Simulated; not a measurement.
**Run report: Al₃GaN₄, band-structure calculation (part 2 of 2)**

Al₃GaN₄ (Cm, 8 atoms in the cell); DFT, HSE06, plane waves, PAW, no spin polarisation; cutoff 420 eV, 6×6×4 k-mesh, fixed occupations. The structure was built on a prototype by a generator; it need not be a known phase. The geometry comes from this level: r2SCAN.

Geometry of the input (Å; fractional positions):
```
5.7183  -1.5627  -0.0292
5.7183  1.5627  -0.0292
-2.5346  0.0000  4.7797
Al 0.0002  0.0002  0.3341
Al 0.2514  0.2514  0.9178
N  0.8117  0.8117  0.1386
N  0.0619  0.0619  0.7278
Al 0.5026  0.5026  0.8352
Ga 0.7505  0.7505  0.4178
N  0.3148  0.3148  0.6545
N  0.5568  0.5568  0.2242
```

```
hybrid outer 2: dexx = +7.780e-7 eV, tail = 1.68e-8 eV, Δε = 1.52e-3 eV (about 3.52e-5 eV left of the loop's levels), ΔF = 1.98e-3 eV/Å (tail 3.54e-4)
NSCF: frozen V_eff on 9 k-points
hybrid SCF converged: 2 outer / 13 inner (+2 warm-up), last move |dexx| = 7.78e-7 eV, tail = 1.68e-8 eV
Stability not checked: this state was not tested for a lower state beside it, because the functional holds exact exchange (a hybrid, or Hartree-Fock), whose exchange loop this test does not read (fock_operator; see scf.lower_state_search)
Free energy (F): -6942.508379 eV
Frozen-core exchange: fock
Harris-Foulkes:  -6942.508379 eV  (|F-HF|=5.98e-10)
Internal energy: -6942.508379 eV  (E = F + TS)
E sigma→0 (E₀):  -6942.508379 eV
Fermi energy:    6.973386 eV
--- Per-component energies (eV) ---
  E_band       = -45.954991
  E_kinetic    = 727.283011
  E_local      = -3157.793009  (includes V_loc(G=0)·N_el)
  E_nonlocal   = 637.597610
  E_hartree    = 1397.611681
  E_xc         = -351.579846
  E_vxc        = -368.252391  (∫ρ·V_xc dr)
  E_exx        = -115.872147  (= α·E_x^exact, valence–valence)
  E_paw        = -3876.389187  (= ΣΔE_a)
  E_vpaw       = -448.269449  (= ΣTr[D̂ρ^β])
  E_aug_tail   = 0.000294  (compensation charges beyond the density's cutoff)
  E_ewald      = -2203.255900
  E_core_change = -0.110885  (= ΣΔE_core)
  E_smearing   = -0.000000  (= −TS)
  E_closure    = 0.000000  (closes the sum)
  Σ components = -6942.508379   (vs F -6942.508379, Δ=0.00e0)
--- Forces (eV/Å), atoms counted from 1 ---
  atom   1  Al    -0.00101169     0.00000000    -0.02380957
  atom   2  Al     0.04718792     0.00000000     0.00165842
  atom   3  N     -0.03179401     0.00000000     0.00738479
  atom   4  N     -0.00289097     0.00000000    -0.00315929
  atom   5  Al    -0.01962896     0.00000000     0.01166099
  atom   6  Ga     0.01243018     0.00000000     0.02610594
  atom   7  N     -0.01223674     0.00000000    -0.02861787
  atom   8  N      0.00799387     0.00000000     0.00882205
  max |Σ_I F_I| component: 4.96e-5 eV/Å
--- Stress (GPa, compression-positive) ---
       -0.653051       0.000000      -0.129582
        0.000000      -0.369789       0.000000
       -0.129625       0.000000      -0.459542
  P = ⅓ Tr σ = -0.4941 GPa (-4.941 kbar)
--- Band table (eV; the first three rows and the last of 47) ---
  k-point 0: bands = ["-9.9242", "-8.9380", "-8.7567", "-8.0913", "-7.9942", "-7.9187", "-7.4690", "-6.7647", "-6.5925", "0.0698", "0.5986", "0.8792", "5.1906", "5.1954", "5.2597", "5.4508", "5.9707", "5.9741", "6.8505", "6.8984", "6.9734", "11.8617", "13.2821", "13.5746", "14.5203", "17.1784", "17.6207"]
  k-point 1: bands = ["-9.6934", "-8.9463", "-8.7411", "-8.0914", "-8.0101", "-7.9187", "-7.7233", "-6.9015", "-6.7635", "0.5728", "1.0888", "1.7043", "4.4515", "5.0618", "5.0893", "5.5821", "5.6242", "5.7809", "5.8166", "6.7152", "6.7914", "12.9657", "13.5323", "14.1823", "15.3410", "17.2582", "17.8029"]
  k-point 2: bands = ["-9.3347", "-8.9546", "-8.7255", "-8.2144", "-8.0915", "-7.9891", "-7.9188", "-7.0109", "-6.8595", "1.3433", "1.7876", "3.2497", "3.5675", "3.8035", "4.1537", "5.2541", "5.3369", "5.9925", "6.0910", "6.3364", "6.5533", "13.9358", "14.1013", "15.3940", "15.6902", "16.5584", "17.2769"]
  k-point 46: bands = ["-9.3199", "-8.9855", "-8.7826", "-8.0918", "-8.0728", "-7.9779", "-7.9186", "-7.1794", "-6.7739", "1.4028", "1.8012", "3.0507", "3.5499", "3.8909", "4.1237", "5.1806", "5.4485", "6.0289", "6.1436", "6.4505", "6.4543", "13.8270", "14.1617", "15.6649", "15.7932", "16.0858", "16.7603"]
```

## File bands.tsv
```
# k_distance	band_0	band_1	band_2	band_3	band_4	band_5	band_6	band_7	band_8	band_9	band_10	band_11	band_12	band_13	band_14	band_15	band_16	band_17	band_18	band_19	band_20	band_21	band_22	band_23	band_24	band_25	band_26
# fermi_ev = 6.973386
# lock_threshold_ev = 1e-6
# [0, 0, 0] at k_distance = 0.000000
# [-0.2740497409, 0.2740497409, 0] at k_distance = 1.101897
# [0.2740497409, 0.7259502591, 0] at k_distance = 1.754743
# [0.5, 0.5, 0] at k_distance = 2.663242
# [0.5, 0.5, -0.5] at k_distance = 3.322309
# [0.2500028411, 0.7499971589, -0.5] at k_distance = 4.327495
# [-0.2500028411, 0.2500028411, -0.5] at k_distance = 4.951038
# [0, 0, -0.5] at k_distance = 5.956247
# [0, 0.5, -0.5] at k_distance = 7.008684
# levels_relative_to = fermi_ev
# free_energy_ev = -6942.508379
# largest_residual_norms_ev = 4.208e-4 4.440e-4 4.837e-4 8.294e-4 8.173e-4 7.604e-4 9.586e-4 4.775e-4 3.749e-4 7.015e-4 7.346e-4 6.987e-4 6.925e-4 9.336e-4 7.905e-4 9.264e-4 9.878e-4 8.461e-4 9.068e-4 1.041e-3 8.970e-4 6.343e-4 9.347e-4 1.043e-3 9.550e-4 1.400e-3 1.469e-3
0.000000	-16.897541	-15.911364	-15.730130	-15.064639	-14.967635	-14.892071	-14.442397	-13.738066	-13.565914	-6.903627	-6.374750	-6.094179	-1.782827	-1.777953	-1.713735	-1.522540	-1.002637	-0.999262	-0.122893	-0.075000	0.000000	4.888265	6.308754	6.601218	7.546909	10.205058	10.647321
1.101897	-16.049379	-15.623661	-15.473073	-14.996183	-14.920701	-14.429537	-14.112723	-13.702914	-13.206415	-5.762561	-5.298726	-5.172527	-4.698367	-3.695857	-3.612413	-2.932195	-2.868130	-2.321722	-2.020259	-1.413005	-1.234235	6.674161	7.686877	7.864770	9.583813	10.075667	10.649069
1.754743	-16.049379	-15.623661	-15.473073	-14.996183	-14.920701	-14.429537	-14.112723	-13.702914	-13.206415	-5.762561	-5.298726	-5.172527	-4.698367	-3.695857	-3.612413	-2.932195	-2.868130	-2.321722	-2.020259	-1.413005	-1.234235	6.674161	7.686877	7.864770	9.583813	10.075667	10.649069
2.663242	-16.341275	-15.949130	-15.854683	-15.094479	-15.064474	-14.962772	-14.891809	-14.112713	-13.425903	-6.180553	-4.786731	-4.047695	-3.774607	-3.430912	-2.460053	-2.026550	-0.930618	-0.776211	-0.766275	-0.387543	-0.263359	6.768315	7.085357	7.396291	7.589015	9.148794	11.350503
3.322309	-16.293306	-15.958857	-15.756030	-15.065141	-15.046186	-14.951268	-14.891984	-14.152745	-13.747303	-5.570625	-5.172139	-3.922736	-3.423502	-3.082512	-2.849654	-1.792772	-1.524935	-0.944458	-0.829836	-0.522877	-0.519122	6.853640	7.188311	8.691561	8.819842	9.112411	9.786902
4.327495	-16.057565	-15.585897	-15.483299	-14.998470	-14.913941	-14.361834	-14.085520	-13.605829	-13.212938	-6.697140	-6.254391	-5.548193	-5.304056	-3.023255	-2.897443	-2.285270	-2.192680	-1.501577	-1.385944	-1.162773	-1.015158	6.035894	6.313575	6.993312	7.176628	9.602814	10.656147
4.951038	-16.057565	-15.585897	-15.483299	-14.998470	-14.913941	-14.361834	-14.085520	-13.605829	-13.212938	-6.697140	-6.254391	-5.548193	-5.304056	-3.023255	-2.897443	-2.285270	-2.192680	-1.501577	-1.385944	-1.162773	-1.015158	6.035894	6.313575	6.993312	7.176628	9.602814	10.656147
5.956247	-16.308076	-15.927947	-15.698890	-15.187776	-15.064873	-14.962438	-14.892188	-13.984248	-13.832904	-5.630075	-5.185740	-3.723668	-3.405864	-3.169910	-2.819721	-1.719251	-1.636450	-0.980856	-0.882345	-0.637013	-0.420087	6.962375	7.127904	8.420648	8.716781	9.585010	10.303516
7.008684	-16.058796	-15.586068	-15.482086	-14.998214	-14.913950	-14.362683	-14.073130	-13.622584	-13.209335	-6.671535	-6.110464	-6.018117	-4.723408	-3.836512	-2.443414	-2.072530	-1.759697	-1.743877	-1.641412	-1.456144	-0.816028	6.255536	6.538801	6.873566	7.219871	8.855668	10.285527
```

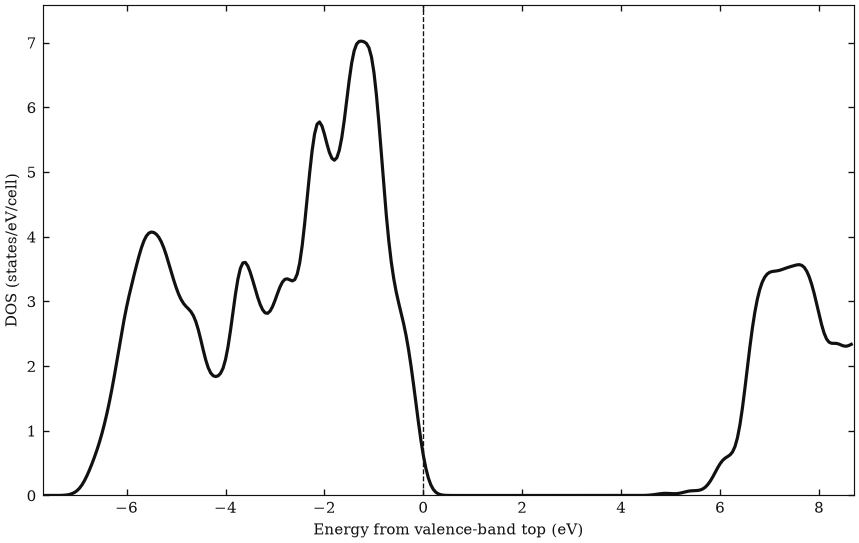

*Density of states (the curve is built from the levels of the k mesh with Gaussians 0.4 eV wide, which also blur the band edges), with energies from the valence-band top.*

There is a gap of 4.89 eV on the k-point mesh. Small ripples come from the finite k-point mesh.

## Key numbers

```csv
quantity,value
outcome,converged
space group (tolerance 0.01 Å),Cm (8)
electrons treated,42
free energy,−6942.5084 eV
Fermi energy,6.973 eV
gap on the k-point mesh,4.89 eV
pressure,−0.49 GPa
largest force (length of the vector),0.047 eV/Å
wall time,4.7 min (CPU time 17 min)
peak memory,3.4 GiB
```

## Remarks

The program warns: the exchange loop's threshold is looser than advised for the stress; the SCF threshold is looser than advised for the printed stress.

Hardware used: 4 threads of AMD EPYC 7R43 (Zen 3). The host was shared, and the program was a development build.
